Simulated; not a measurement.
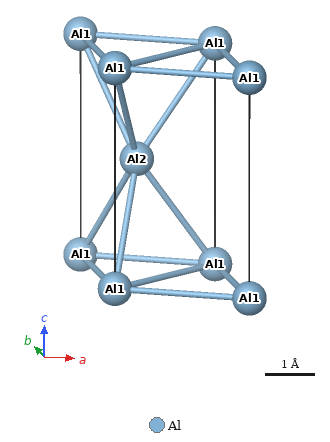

**Figure 1.** The input geometry (ball-and-stick view of the cell of the calculation, seen slightly off an axis; atoms are numbered from 1 in the order of the input). Near neighbours in the crystal (not all of them lie inside the picture): Al has 12 Al at 2.86 Å.

**Geometry relaxation of Al**

The run: geometry relaxation of Al (P6₃/mmc, 2 atoms in the cell). Method and program: DFT PBEsol, scalar-relativistic, plane waves, PAW, no spin polarisation.

The structure was built on a prototype by a generator; it need not be a known phase. Figures and captions count atoms from 1; the log counts them from 0 in places.

## Log
```
Engine: dft, aarch64-unknown-linux-gnu
Pseudopotentials: kind: paw
Pseudopotential: Al, paw, valence charge 3, recommended cutoff 420 eV (normal), Al.paw
Functional definition: PBEsol
  exchange = pbesol_x
  correlation = pbesol_c
Crystal: 2 atoms, lattice volume = 33.205 Å³
Basis set: ecut = 420 eV, 663 PW (Γ), exchange–correlation on 40×40×64 points (8 copies of the dense FFT grid, shifted against one another)
Bands: 7, of which v1, the nominal top of the filled ones, is band 3 counted from 1 (2 counted from 0)
Symmetry: 24 space group operations
Space group: P63/mmc (ITA 194), of the structure as read, at distance tolerance 3.2e-5 Å
k-points: 222 of 3240
Non-local potential: Al, projectors of the file, l = 0: 2, l = 1: 2, l = 2: 1
PAW form: soft (Blöchl's): semilocal exchange-correlation on the pseudo side does not see the compensation charge
PAW frozen core: Al, regenerated for the run's functional, and the local potential with it (the file was generated under x = pbe(κ = 0.804, μ = 0.2195149727645171), c = pbe(β = 0.06672455060314922))
PAW one-centre angular grid: Al, 110 points (default); XC on 64 Gauss nodes
Initial density: superposition of atomic densities (neutral atoms: chi_scale 0, normalization atom), corrected by the library's trained network
Initial wavefunctions: pseudopotential atomic-orbital guess
Functional: x = pbesol(κ = 0.804, μ = 0.12345679012345678), c = pbesol(β = 0.046)
SCF iter   1: F=—  HF=-1049.026638 eV  |F-HF|=—  |Δ(HF+E_count)|=         —  Δρ=1.96e-3  dr2=1.52e-3  ethr=1.77e-3  ⟨swp⟩=5.3  Hψ=12769  notcnv=0
preconditioner: auto → none  [metal: Δε(μ)=0.011 eV  Ē_g=8.920 eV  σ=0.100 eV  W_gap=0.06  n_scr=2 (ndim 8)  ℏωp=15.8 eV  f_vac=0.000  D(μ)=1.13/eV (n_scr^D=2)  sad-step TF]
SCF iter   2: F=—  HF=-1049.026420 eV  |F-HF|=—  |Δ(HF+E_count)|=   2.18e-4  Δρ=1.19e-3  dr2=5.73e-4  ethr=2.53e-5  ⟨swp⟩=1.0  Hψ=3336  notcnv=0
SCF iter   3: F=—  HF=-1049.026241 eV  |F-HF|=—  |Δ(HF+E_count)|=   1.79e-4  Δρ=4.13e-5  dr2=3.56e-7  ethr=9.55e-6  ⟨swp⟩=1.9  Hψ=2022  notcnv=0
SCF iter   4: F=—  HF=-1049.026212 eV  |F-HF|=—  |Δ(HF+E_count)|=   2.87e-5  Δρ=7.06e-6  dr2=1.52e-8  ethr=5.94e-9  ⟨swp⟩=2.1  Hψ=2190  notcnv=0
iter 5 did not close the SCF: its close was put off for the readings that it lacked (scf_convergence_deferred on its scf_iter line)
SCF iter   5: F=-1049.026212 eV  HF=-1049.026212 eV  |F-HF|=5.80e-11  |Δ(HF+E_count)|=   4.14e-9  Δρ=1.16e-6  dr2=2.54e-10  ethr=2.54e-10  ⟨swp⟩=1.7  Hψ=1852  notcnv=0
SCF iter   6: F=-1049.026212 eV  HF=-1049.026212 eV  |F-HF|=4.55e-13  |Δ(HF+E_count)|=  6.48e-11  Δρ=3.36e-8  dr2=3.63e-13  ethr=4.23e-12  ⟨swp⟩=4.2  Hψ=6884  notcnv=0
SCF 1 converged in 6 iterations: F = -1049.026212 eV  dr2 = 3.63e-13
  greatest PAW one-centre occupation: 0.456 electrons in one spin orbital (limit 2), on the Al atom at site 1 (counted from 0), in its partial waves of l = 0
relax step   1: F+E_penalty+E_count = -1049.02621203 eV  Δ(F+E_penalty+E_count) = +0.000e0 eV  max|allowed force component| = 2.313e-17 eV/Å  Δτ_max = 0.0000 Å  P = -1.324 GPa  Ω = 33.205 Å³  (6 SCF iters, accepted)
Crystal: 2 atoms, lattice volume = 32.514 Å³
Basis set: ecut = 420 eV, 627 PW (Γ), exchange–correlation on 40×40×64 points (8 copies of the dense FFT grid, shifted against one another)
Initial density: handed on by an earlier stage of this run
Initial wavefunctions: those handed on with the density
iter 1 solved again at ethr=1.60e-6 eV; its pass at ethr=3.10e-3 eV (dr2=9.61e-5 eV) is discarded
SCF iter   1: F=—  HF=-1049.028949 eV  |F-HF|=—  |Δ(HF+E_count)|=         —  Δρ=5.70e-4  dr2=1.14e-4  ethr=1.60e-6  ⟨swp⟩=2.1  Hψ=14566  notcnv=0
preconditioner: auto → none  [metal: Δε(μ)=0.023 eV  Ē_g=9.042 eV  σ=0.100 eV  W_gap=0.13  n_scr=2 (ndim 8)  ℏωp=16.0 eV  f_vac=0.000  D(μ)=1.10/eV (n_scr^D=2)]
SCF iter   2: F=—  HF=-1049.028828 eV  |F-HF|=—  |Δ(HF+E_count)|=   1.21e-4  Δρ=2.65e-4  dr2=2.44e-5  ethr=1.60e-6  ⟨swp⟩=1.0  Hψ=1555  notcnv=0
SCF iter   3: F=-1049.028798 eV  HF=-1049.028798 eV  |F-HF|=1.27e-9  |Δ(HF+E_count)|=   3.04e-5  Δρ=3.90e-6  dr2=2.21e-9  ethr=3.33e-9  ⟨swp⟩=7.1  Hψ=10273  notcnv=0
SCF 2 converged in 3 iterations: F = -1049.028798 eV  dr2 = 2.21e-9
relax step   2: F+E_penalty+E_count = -1049.02879757 eV  Δ(F+E_penalty+E_count) = -2.586e-3 eV  max|allowed force component| = 2.313e-17 eV/Å  Δτ_max = 0.0000 Å  P = +0.288 GPa  Ω = 32.514 Å³  energy of the carried Pulay correction = +2.599e-4 eV  (3 SCF iters, dr2 threshold 2.00e-7 eV, accepted)
Crystal: 2 atoms, lattice volume = 32.633 Å³
iter 1 solved again at ethr=5.91e-8 eV; its pass at ethr=3.10e-3 eV (dr2=3.55e-6 eV) is discarded
SCF iter   1: F=—  HF=-1049.028896 eV  |F-HF|=—  |Δ(HF+E_count)|=         —  Δρ=1.07e-4  dr2=4.09e-6  ethr=5.91e-8  ⟨swp⟩=2.1  Hψ=14013  notcnv=0
preconditioner: auto → none  [metal: Δε(μ)=0.020 eV  Ē_g=9.020 eV  σ=0.100 eV  W_gap=0.11  n_scr=2 (ndim 8)  ℏωp=15.9 eV  f_vac=0.000  D(μ)=1.10/eV (n_scr^D=2)]
SCF iter   2: F=—  HF=-1049.028871 eV  |F-HF|=—  |Δ(HF+E_count)|=   2.45e-5  Δρ=4.84e-5  dr2=8.19e-7  ethr=5.91e-8  ⟨swp⟩=1.0  Hψ=1554  notcnv=0
SCF iter   3: F=-1049.028870 eV  HF=-1049.028870 eV  |F-HF|=5.10e-10  |Δ(HF+E_count)|=   9.17e-7  Δρ=1.08e-6  dr2=3.14e-10  ethr=3.33e-9  ⟨swp⟩=7.7  Hψ=9686  notcnv=0
SCF 3 converged in 3 iterations: F = -1049.028870 eV  dr2 = 3.14e-10
relax step   3: F+E_penalty+E_count = -1049.02887012 eV  Δ(F+E_penalty+E_count) = -7.255e-5 eV  max|allowed force component| = 1.966e-17 eV/Å  Δτ_max = 0.0000 Å  P = -0.004 GPa  Ω = 32.633 Å³  energy of the carried Pulay correction = +2.143e-4 eV  (3 SCF iters, dr2 threshold 2.00e-7 eV, accepted)
Crystal: 2 atoms, lattice volume = 32.635 Å³
iter 1 solved again at ethr=1.70e-8 eV; its pass at ethr=3.10e-3 eV (dr2=1.02e-6 eV) is discarded
SCF iter   1: F=—  HF=-1049.028899 eV  |F-HF|=—  |Δ(HF+E_count)|=         —  Δρ=4.98e-5  dr2=1.01e-6  ethr=1.70e-8  ⟨swp⟩=1.9  Hψ=13576  notcnv=0
preconditioner: auto → none  [metal: Δε(μ)=0.016 eV  Ē_g=9.019 eV  σ=0.100 eV  W_gap=0.09  n_scr=2 (ndim 8)  ℏωp=15.9 eV  f_vac=0.000  D(μ)=1.09/eV (n_scr^D=2)]
SCF iter   2: F=—  HF=-1049.028878 eV  |F-HF|=—  |Δ(HF+E_count)|=   2.12e-5  Δρ=1.79e-5  dr2=1.29e-7  ethr=1.69e-8  ⟨swp⟩=1.1  Hψ=1591  notcnv=0
SCF iter   3: F=-1049.028878 eV  HF=-1049.028878 eV  |F-HF|=2.16e-11  |Δ(HF+E_count)|=   4.13e-8  Δρ=8.94e-7  dr2=1.98e-10  ethr=2.29e-10  ⟨swp⟩=5.0  Hψ=6796  notcnv=0
SCF 4 converged in 3 iterations: F = -1049.028878 eV  dr2 = 1.98e-10
relax step   4: F+E_penalty+E_count = -1049.02887793 eV  Δ(F+E_penalty+E_count) = -7.807e-6 eV  max|allowed force component| = 2.486e-17 eV/Å  Δτ_max = 0.0000 Å  P = -0.010 GPa  Ω = 32.635 Å³  energy of the carried Pulay correction = +2.130e-4 eV  (3 SCF iters, dr2 threshold 1.37e-8 eV, accepted)
Crystal: 2 atoms, lattice volume = 32.631 Å³
iter 1 solved again at ethr=5.10e-8 eV; its pass at ethr=3.10e-3 eV (dr2=3.06e-6 eV) is discarded
SCF iter   1: F=—  HF=-1049.028905 eV  |F-HF|=—  |Δ(HF+E_count)|=         —  Δρ=8.61e-5  dr2=3.03e-6  ethr=5.10e-8  ⟨swp⟩=1.9  Hψ=13581  notcnv=0
preconditioner: auto → none  [metal: Δε(μ)=0.012 eV  Ē_g=9.014 eV  σ=0.100 eV  W_gap=0.07  n_scr=2 (ndim 8)  ℏωp=15.9 eV  f_vac=0.000  D(μ)=1.07/eV (n_scr^D=2)]
SCF iter   2: F=—  HF=-1049.028884 eV  |F-HF|=—  |Δ(HF+E_count)|=   2.09e-5  Δρ=3.17e-5  dr2=4.04e-7  ethr=5.05e-8  ⟨swp⟩=1.0  Hψ=1554  notcnv=0
SCF iter   3: F=-1049.028884 eV  HF=-1049.028884 eV  |F-HF|=4.46e-11  |Δ(HF+E_count)|=   1.30e-7  Δρ=1.30e-6  dr2=3.63e-10  ethr=1.24e-10  ⟨swp⟩=5.2  Hψ=6968  notcnv=0
SCF 5 converged in 3 iterations: F = -1049.028884 eV  dr2 = 3.63e-10
relax step   5: F+E_penalty+E_count = -1049.02888406 eV  Δ(F+E_penalty+E_count) = -6.138e-6 eV  max|allowed force component| = 2.429e-17 eV/Å  Δτ_max = 0.0000 Å  P = -0.001 GPa  Ω = 32.631 Å³  energy of the carried Pulay correction = +2.140e-4 eV  (3 SCF iters, dr2 threshold 7.45e-9 eV, accepted)
Initial wavefunctions: pseudopotential atomic-orbital guess (no wavefunctions were taken with the density)
iter 1 solved again at ethr=1.99e-9 eV; its pass at ethr=3.10e-3 eV (dr2=1.19e-7 eV) is discarded
SCF iter   1: F=—  HF=-1049.028710 eV  |F-HF|=—  |Δ(HF+E_count)|=         —  Δρ=1.32e-5  dr2=6.15e-9  ethr=1.99e-9  ⟨swp⟩=3.2  Hψ=17916  notcnv=0
preconditioner: auto → none  [metal: Δε(μ)=0.013 eV  Ē_g=9.014 eV  σ=0.100 eV  W_gap=0.07  n_scr=2 (ndim 8)  ℏωp=15.9 eV  f_vac=0.000  D(μ)=1.07/eV (n_scr^D=2)]
SCF iter   2: F=—  HF=-1049.028690 eV  |F-HF|=—  |Δ(HF+E_count)|=   2.01e-5  Δρ=6.48e-6  dr2=1.47e-9  ethr=1.03e-10  ⟨swp⟩=2.0  Hψ=2252  notcnv=0
SCF iter   3: F=—  HF=-1049.028690 eV  |F-HF|=—  |Δ(HF+E_count)|=   3.37e-9  Δρ=1.08e-6  dr2=8.05e-11  ethr=2.45e-11  ⟨swp⟩=2.0  Hψ=2225  notcnv=0
SCF iter   4: F=-1049.028690 eV  HF=-1049.028690 eV  |F-HF|=2.05e-12  |Δ(HF+E_count)|=  9.73e-11  Δρ=2.31e-7  dr2=1.48e-11  ethr=1.00e-12  ⟨swp⟩=4.7  Hψ=5072  notcnv=0
SCF 6 converged in 4 iterations: F = -1049.028690 eV  dr2 = 1.48e-11
relax step   6: F+E_penalty+E_count = -1049.02869018 eV  Δ(F+E_penalty+E_count) = +1.939e-4 eV  max|allowed force component| = 2.255e-17 eV/Å  Δτ_max = 0.0000 Å  P = -0.012 GPa  Ω = 32.631 Å³  stress off target by 1.62e-2 GPa  SCF on the basis re-selected at this cell (its energy is not comparable with the rows above)  (4 SCF iters)
```

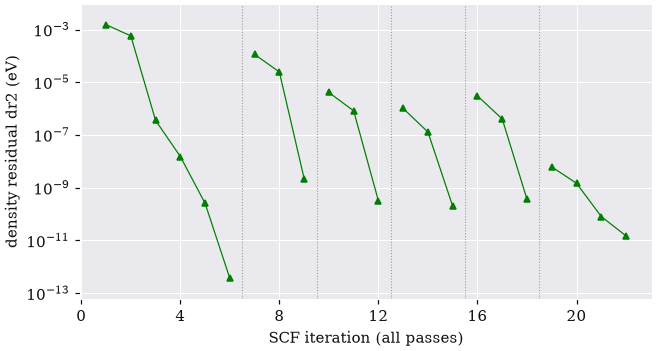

**Figure 2.** Convergence of the self-consistent field: density residual dr2 against the SCF iteration. The dotted lines part the SCF passes of the relaxation: geometry steps, rejected trials and re-solves on a re-selected basis. The 6 passes take 3 to 6 iterations each, 22 in all.

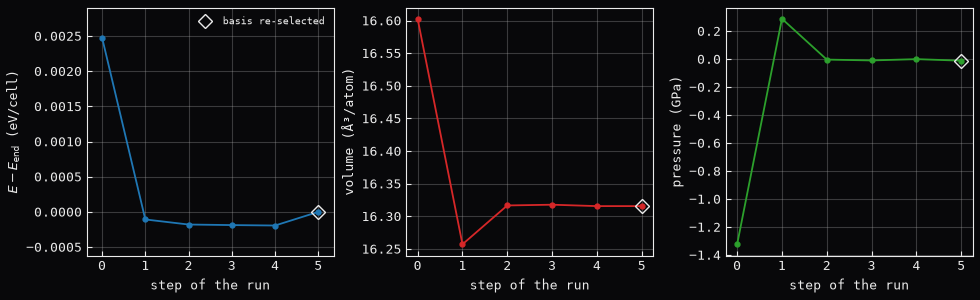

**Figure 3.** Progress of the relaxation, step by step (the first geometry is step 0 here and step 1 in the log).

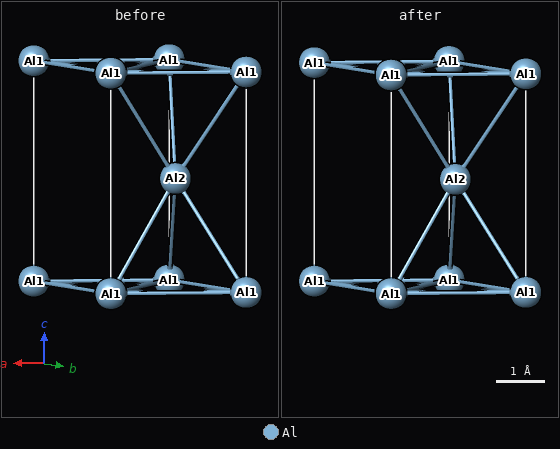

**Figure 4.** Before (left) and after (right) the relaxation, at one scale (ball-and-stick view of the cell of the calculation, seen at an oblique angle). The atoms keep their places relative to the cell (all moves are under 0.005 Å). The volume changes by −1.7 %, with a = b 2.864 → 2.851 Å (−0.4 %), c 4.676 → 4.636 Å (−0.9 %). Among the contacts that change: Al1–Al2 2.864 → 2.843 Å, Al1–Al1 2.864 → 2.851 Å. The space group stays P6_3/mmc (No. 194). The energy falls by 2.7 meV per cell of the calculation in 4 geometry steps. All forces vanish by symmetry, so only the cell relaxes. Pressure: −1.32 GPa at the start and −0.01 GPa at the end. A last SCF at the same geometry on a re-selected plane-wave basis shifts the energy by +0.2 meV per cell of the calculation. (Atoms are counted from 1 in the order of the input.)

```
basis re-selected at this cell: Δ(F+E_penalty+E_count) = +1.939e-4 eV, ΔP = -0.011 GPa vs the last step (what re-selecting the basis moved, of the pressure what is left beyond the Pulay correction that the steps carried, after the strain that the cell walked since its last selection, with what the two solves' SCF thresholds leave and, on support functions, any second-order correction that the steps lacked; it is no measure of the basis error at this ecutwfc). This SCF's stress stands 1.62e-2 GPa from its target on what of the cell is left free (relax.cell.stress_tol is 5.00e-2 GPa) and its largest allowed force component is 2.26e-17 eV/Å (relax.f_tol is 5.00e-3 eV/Å): within both
SCF converged after 4 iterations
Free energy (F): -1049.028690 eV
Harris-Foulkes:  -1049.028690 eV  (|F-HF|=2.05e-12)
Internal energy: -1049.023350 eV  (E = F + TS)
E sigma→0 (E₀):  -1049.026020 eV
Entropy (-TS):   -0.005340 eV (-2.670 meV/atom)
Fermi energy:    8.006387 eV
--- Per-component energies (eV) ---
  E_band       = 21.360485
  E_kinetic    = 45.931830
  E_local      = 19.861401  (includes V_loc(G=0)·N_el)
  E_nonlocal   = 20.904479
  E_hartree    = 0.197177
  E_xc         = -78.944847
  E_vxc        = -58.481435  (∫ρ·V_xc dr)
  E_paw        = -909.436244  (= ΣΔE_a)
  E_vpaw       = -7.250139  (= ΣTr[D̂ρ^β])
  E_aug_tail   = -0.000005  (compensation charges beyond the density's cutoff)
  E_ewald      = -147.575420
  E_core_change = 0.038278  (= ΣΔE_core)
  E_smearing   = -0.005340  (= −TS)
  E_closure    = 0.000000  (closes the sum)
  Σ components = -1049.028690   (vs F -1049.028690, Δ=0.00e0)
--- Forces (eV/Å), atoms counted from 1 ---
  atom   1  Al     0.00000000    -0.00000000    -0.00000000
  atom   2  Al    -0.00000000     0.00000000     0.00000000
  max |Σ_I F_I| component: 3.47e-18 eV/Å
--- Stress (GPa, compression-positive) ---
       -0.016210      -0.000000       0.000000
       -0.000000      -0.016210       0.000000
        0.000000       0.000000      -0.002878
  P = ⅓ Tr σ = -0.0118 GPa (-0.118 kbar)
--- Band table (eV; the first three rows and the last of 222) ---
  k-point 0: bands = ["-3.2016", "3.3944", "3.6550", "18.5580", "18.5580", "18.9234", "18.9234"]
  k-point 1: bands = ["-3.1328", "2.2633", "4.9066", "18.6107", "18.6107", "18.9817", "18.9817"]
  k-point 2: bands = ["-2.9266", "1.1350", "6.3961", "17.3835", "18.7682", "18.7682", "19.1547"]
  k-point 221: bands = ["5.6280", "5.6280", "6.4161", "6.4161", "6.9803", "6.9803", "18.2105"]
--- Relaxed structure (5 steps of the walk, 5 accepted, 1 SCFs on fresh bases) ---
  F+E_penalty+E_count = -1049.02869018 eV   max|allowed force component| = 2.255e-17 eV/Å   (the final SCF, on the basis selected at the relaxed cell)
  cell:  # Å, volume = 32.6312 Å³
    - [2.8507880184393914, -2.8739290040871173e-7, -5.261813013577706e-33]
    - [-1.4253937603301428, 2.468854988469264, 2.829030556957778e-33]
    - [-8.592503653226866e-33, 3.7358711535768985e-34, 4.6363060355580945]
  atoms:
    - { symbol: Al, position: [3.238150502276382e-17, -2.3129646415289155e-17, 9.495567745759799e-66] }
    - { symbol: Al, position: [0.3333333333333333, 0.6666666666666665, 0.4999999999999999] }
```

## Trajectory as extended XYZ (Å, eV, eV/Å), 6 frames, from step=1 to step=6
```
2
Lattice="2.8635 0.0000 0.0000 -1.4318 2.4799 0.0000 0.0000 0.0000 4.6761" Properties=species:S:1:pos:R:3:forces:R:3 step=1 energy=-1049.02621 pressure_GPa=-1.32
Al    0.0000    0.0000    0.0000    0.0000   0.0000   0.0000
Al    0.0000    1.6532    2.3380    0.0000   0.0000   0.0000
2
Lattice="2.8446 0.0000 0.0000 -1.4223 2.4635 0.0000 0.0000 0.0000 4.6397" Properties=species:S:1:pos:R:3:forces:R:3 step=2 energy=-1049.02880 pressure_GPa=0.29
Al    0.0000    0.0000    0.0000    0.0000   0.0000   0.0000
Al    0.0000    1.6423    2.3199    0.0000   0.0000   0.0000
2
Lattice="2.8488 0.0000 0.0000 -1.4244 2.4672 0.0000 0.0000 0.0000 4.6430" Properties=species:S:1:pos:R:3:forces:R:3 step=3 energy=-1049.02887 pressure_GPa=-0.00
Al    0.0000    0.0000    0.0000    0.0000   0.0000   0.0000
Al    0.0000    1.6448    2.3215    0.0000   0.0000   0.0000
2
Lattice="2.8496 0.0000 0.0000 -1.4248 2.4678 0.0000 0.0000 0.0000 4.6407" Properties=species:S:1:pos:R:3:forces:R:3 step=4 energy=-1049.02888 pressure_GPa=-0.01
Al    0.0000    0.0000    0.0000    0.0000   0.0000   0.0000
Al    0.0000    1.6452    2.3204    0.0000   0.0000   0.0000
2
Lattice="2.8508 0.0000 0.0000 -1.4254 2.4689 0.0000 0.0000 0.0000 4.6363" Properties=species:S:1:pos:R:3:forces:R:3 step=5 energy=-1049.02888 pressure_GPa=-0.00
Al    0.0000    0.0000    0.0000    0.0000   0.0000   0.0000
Al    0.0000    1.6459    2.3182    0.0000   0.0000   0.0000
2
Lattice="2.8508 0.0000 0.0000 -1.4254 2.4689 0.0000 0.0000 0.0000 4.6363" Properties=species:S:1:pos:R:3:forces:R:3 step=6 energy=-1049.02869 pressure_GPa=-0.01
Al    0.0000    0.0000    0.0000    0.0000   0.0000   0.0000
Al    0.0000    1.6459    2.3182    0.0000   0.0000   0.0000
```

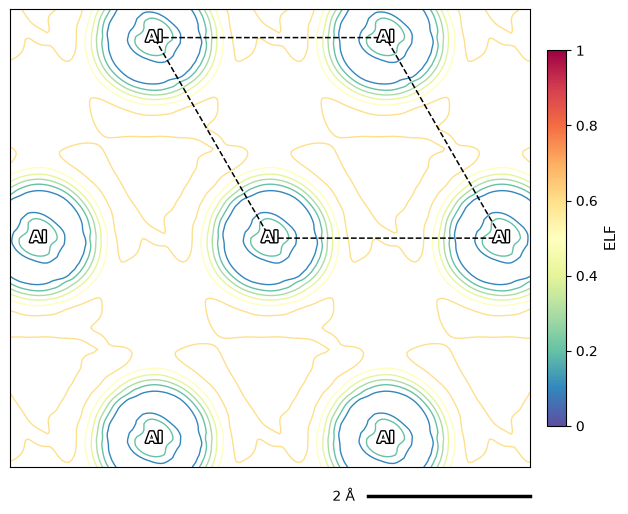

**Figure 5.** Electron localisation function on the (001) plane of the conventional cell. The plane passes through Al nuclei. Al–Al (2.85 Å): the ELF is about 0.60 at the midpoint (metallic bonding. The fields are those of the smooth PAW valence density.

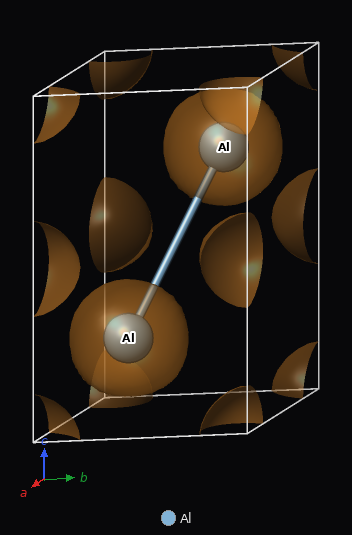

**Figure 6.** Isosurface of the ELF at 0.4 (orange), seen slightly off an axis. Only the valence region is drawn (cores and ρ < 0.01 e/Å³ removed). Sticks mark near contacts. The outline is the cell set on symmetry axes. Values along some short contacts: Al–Al (2.84 Å): the ELF peaks at about 0.65 between the atoms.

This output came from the following input.

## Input
```yaml
crystal:
  lattice:
    - [2.863507, 0.0, 0.0]
    - [-1.431753, 2.47987, 0.0]
    - [0.0, 0.0, 4.676087]
  atoms:
    - { symbol: Al, position: [0.0, 0.0, 0.0] }
    - { symbol: Al, position: [0.33333333, 0.66666667, 0.5] }
basis:
  ecutwfc: 420
kpoints:
  mp_grid: { grid: [18, 18, 10] }
hamiltonian:
  xc: pbesol
scf:
  occupations: { method: gaussian, width: 0.1 }
output:
  forces: true
  stress: true
  eigenvalues: true
  write_density: true
  write_potential: true
  elf: true
  volumetric_format: npy
relax:
  adjacent_minimum: "off"
  f_tol: 0.005
  max_steps: 80
  cell: { stress_tol: 0.05 }
```

Run as:
```bash
dft run input.yaml --threads 4 --pin off --max-ram 12288MiB --backend cpu --events-out ev --progress --plain --runs-dir out
```

## Key numbers

| quantity | value |
| --- | --- |
| outcome | converged |
| space group (tolerance 0.01 Å) | P6₃/mmc (194) |
| electrons treated | 6 |
| free energy | −1049.0287 eV |
| Fermi energy | 8.006 eV |
| gap on the k-point mesh | none (metallic) |
| pressure | −0.01 GPa |
| final volume | 32.63 Å³ |
| largest force (length of the vector) at the end | under 0.001 eV/Å |
| final cell | a = 2.851 Å, b = 2.851 Å, c = 4.636 Å, α = 90.00°, β = 90.00°, γ = 120.00° |
| hardware | 4 threads of Arm Neoverse V1, 24 GiB of memory available, shared host |
| wall time | 5.8 s (CPU time 21 s) |
| peak memory | 0.36 GiB |
